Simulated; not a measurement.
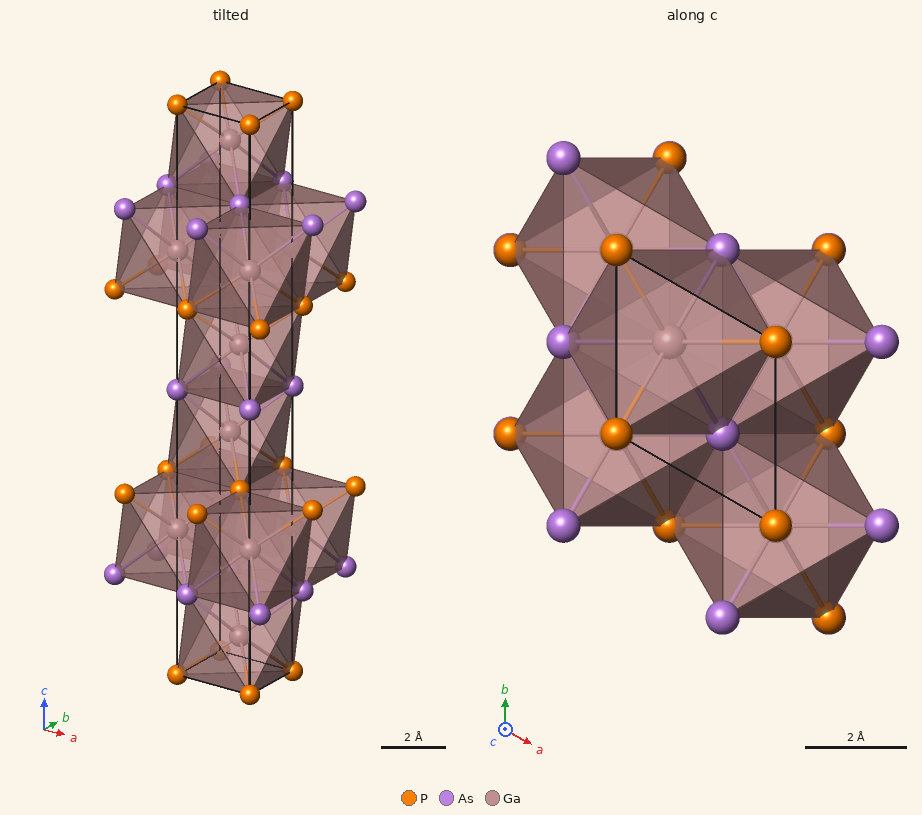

We look at a polyhedral model of the crystal slightly off an axis and along the c axis. Atoms at the boundary of the conventional unit cell (the box) are drawn once for each face, edge or corner they touch. Some atoms of the next cells are drawn as well.

Ga2AsP, space group R-3m (No. 166), a = 3.667 Å, b = 3.667 Å, c = 18.366 Å, α = 90.00°, β = 90.00°, γ = 120.00°. The initial geometry was a structure type filled with these elements by a generator (whether the compound takes this form wasn't checked). Earlier steps of the study may have refined or changed the cell and positions. It went into a calculation with the program.

This one geometry was computed with an electronic-structure code (DFT, plane waves, PAW) at three levels of theory: r2SCAN, PBE and PBE with spin-orbit coupling. It was relaxed beforehand with r2SCAN.

Which level gives the highest pressure at this volume, and what does that say about its equilibrium volume?

Highest: PBE (2.4 GPa) and PBE with spin-orbit coupling (2.4 GPa), which points to the largest equilibrium volume. Lowest, with the smallest volume: r2SCAN (0.0 GPa). Levels within 0.5 GPa of each other can't be told apart.

How does the band gap change with the level of theory?

All levels give a metal.

Collect the results in a table.

| level | cutoff (eV) | k-mesh of the run's cell | gap (eV) | pressure (GPa) |
| --- | --- | --- | --- | --- |
| r2SCAN | 500 | 8×8×8 | metal | 0.0 |
| PBE | 420 | 8×8×8 | metal | 2.4 |
| PBE with spin-orbit coupling | 420 | 8×8×8 | metal | 2.4 |

Gaps are taken on the k-mesh or band path of each run.

Time and hardware: 3 timed runs behind this (inputs of 4 atoms) needed 6.9 to 49 s of wall time each, on 2 threads of Arm Neoverse V1. Of these: PBE band structure, 6.9 s; r2SCAN single point, 13 s. Launch command: `dft run input.yaml --threads 2 --pin off --max-ram 2211MiB --backend cpu --events-out ev --progress --plain --runs-dir out`. The times give a sense of scale, and aren't a controlled comparison. The hosts were shared, so the times are rough. The program was a development build.
